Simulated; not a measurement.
A series of calculations on Ba₂YRuO₆

### Relaxation

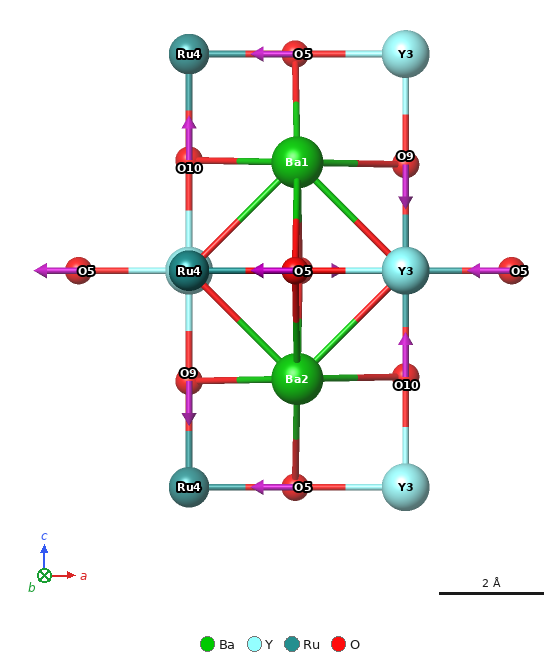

This is a relaxation of crystalline Ba$_{2}$YRuO$_{6}$ (built on the elpasolite type). The starting structure is drawn; purple arrows show the displacements, magnified 10 times.

A ball-and-stick model of the atoms within 5.0 Å of the atom that moves most (axes of the conventional cell (4 times the calculation's cell)), seen along the b axis. Lengths and directions refer to the drawn axes.

Theory: DFT PBE, scalar-relativistic, plane waves, PAW. Settings: plane-wave cutoff 420 eV; k-point mesh 6 × 6 × 6; occupations gaussian; smearing width 0.05 eV; collinear spin; cell and atoms relaxed; force threshold 0.01 eV/Å; at most 60 steps.

### Which element moves most?

Oxygen: up to 0.087 Å, against 0.000 Å for barium.

### What did the optimiser do to the structure, and how much energy did it gain?

The largest moves relative to the cell, 0.087 Å, are those of O atoms. Ba and Ru and Y stay in place. Cell: a = b = c 8.396 → 8.404 Å (+0.1 %). Volume +0.3 %. Among the contacts that change: O–Y 2.141 → 2.230 Å, O–Ru 2.057 → 1.972 Å, Ba–O 2.969 → 2.974 Å. Among the angles between lasting bonds that change: Ba–O–Ba 178.4° → 175.0°. The space group stays Fm-3m (No. 225). The energy falls by 0.697 eV per cell of the calculation in 4 accepted moves (5 points after the start). The largest force component left free by the constraints goes from 2.6 to 0.00011 eV/Å. The pressure goes from −0.01 to 0.02 GPa. At 1 point the geometry stayed and the basis and grid were re-selected for the new cell (energy shift of 1.5 meV per cell of the calculation at most each time). The run took about 5 core-minutes on a shared host.

### Dynamics

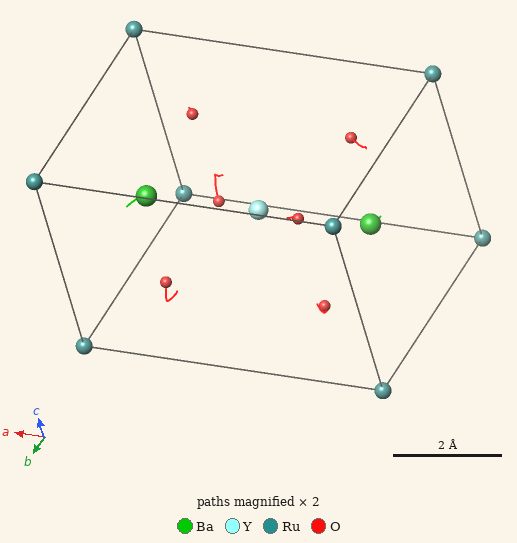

First-principles dynamics of a 10-atom cell of Ba2YRuO6 (built on the elpasolite type), 45 fs long. Lines trace each atom's path, in the colour of its element; spheres stand at the starting positions. The excursions are magnified 2 times. Seen from a free direction in the reduced simulation cell.

Computed with DFT PBE, scalar-relativistic, plane waves, PAW. Set-up: plane-wave cutoff 420 eV; k-point mesh 3 × 3 × 3; Gaussian smearing 0.05 eV; spin collinear; Langevin thermostat (NVT); set temperature 600 K; time step 1.5 fs.

> Describe the motion.

In the second half of the run the atoms are, in the root-mean-square, this far from where they began (common drift taken out): O 0.18 Å, Ba 0.14 Å, Y 0.11 Å, Ru 0.05 Å. The run lasts only 45 fs, too short to tell vibration from diffusion.

The run took roughly 25 core-minutes on a shared host.

### Dynamics

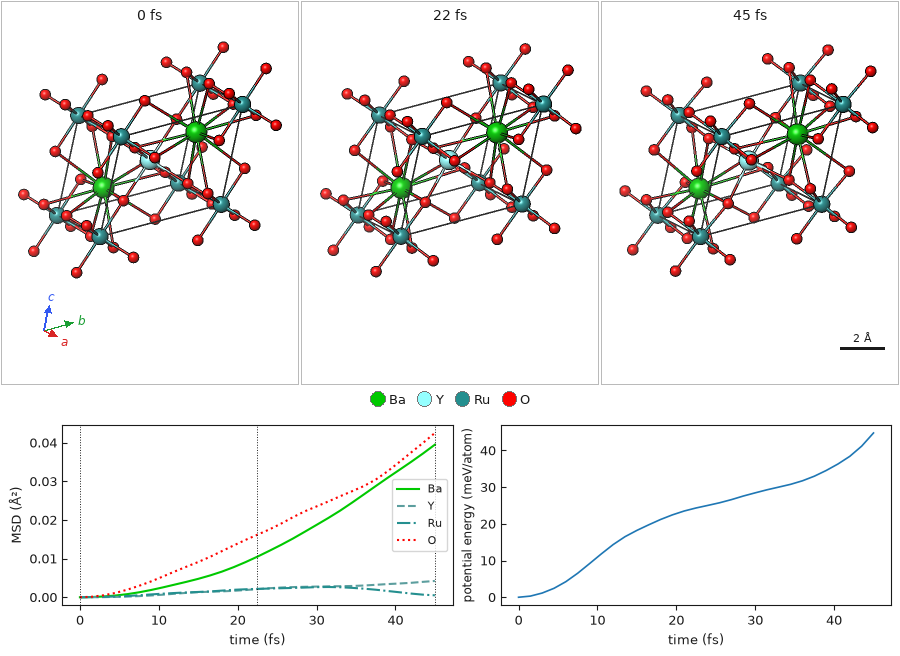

First-principles dynamics of a 10-atom cell of Ba2YRuO6 (built on the elpasolite type), 45 fs long. Frames and the history of the run. A ball-and-stick model of the reduced simulation cell, seen slightly off an axis. Bonds to atoms that aren't drawn are left out. Lengths and directions refer to the drawn axes.

Theory: DFT PBE, scalar-relativistic, plane waves, PAW. Run with plane-wave cutoff 420 eV; k-point mesh 3 × 3 × 3; Gaussian smearing 0.05 eV; spin collinear; Langevin thermostat (NVT); set temperature 600 K; time step 1.5 fs.

Input file:
```yaml
crystal:
  lattice:
    - [0.0, 4.201932367, 4.201932367]
    - [4.201932367, 0.0, 4.201932367]
    - [4.201932367, 4.201932367, 0.0]
  atoms:
    - { symbol: Ba, position: [0.25, 0.25, 0.25] }
    - { symbol: Ba, position: [0.75, 0.75, 0.75] }
    - { symbol: "Y", position: [0.5, 0.5, 0.5] }
    - { symbol: Ru, position: [0.0, 0.0, 1.0], spin: 1.66 }
    - { symbol: O, position: [0.7653968216, 0.2346031784, 0.2346031784] }
    - { symbol: O, position: [0.2346031784, 0.7653968216, 0.7653968216] }
    - { symbol: O, position: [0.2346031784, 0.7653968216, 0.2346031784] }
    - { symbol: O, position: [0.7653968216, 0.2346031784, 0.7653968216] }
    - { symbol: O, position: [0.2346031784, 0.2346031784, 0.7653968216] }
    - { symbol: O, position: [0.7653968216, 0.7653968216, 0.2346031784] }
basis:
  ecutwfc: 420
  ecutrho_ratio: 4
kpoints:
  mp_grid: { grid: [3, 3, 3] }
hamiltonian:
  xc: pbe
scf:
  occupations: { method: gaussian, width: 0.05 }
  lower_state_search: "off"
output:
  forces: true
  stress: true
  eigenvalues: true
  populations: true
magnetization:
  spin_polarized: true
md:
  timestep: 1.5
  n_steps: 30
  ensemble: nvt_langevin
  temperature: 600
  initial_velocities: maxwell_boltzmann
  seed: 400856
```

Command:
```bash
dft run input.yaml --threads 8 --pin off --max-ram 12288MiB --backend cpu --events-out ev --progress --plain --runs-dir out
```

What do the frames and curves show?

Root-mean-square distances from the starting positions over the second half, with the common drift of all atoms taken out: O 0.17 Å, Ba 0.16 Å, Y 0.06 Å, Ru 0.04 Å. The run lasts only 45 fs, too short to tell vibration from diffusion. The mean temperature in the second half is 491 K (standard deviation 30 K). The potential energy still changes at the end, so equilibrium isn't shown. The potential energy in the second half lies on average 31.7 meV per atom above the first frame. The mean pressure there is 1.6 GPa.

The run took of the order of 22 core-minutes on a shared host.
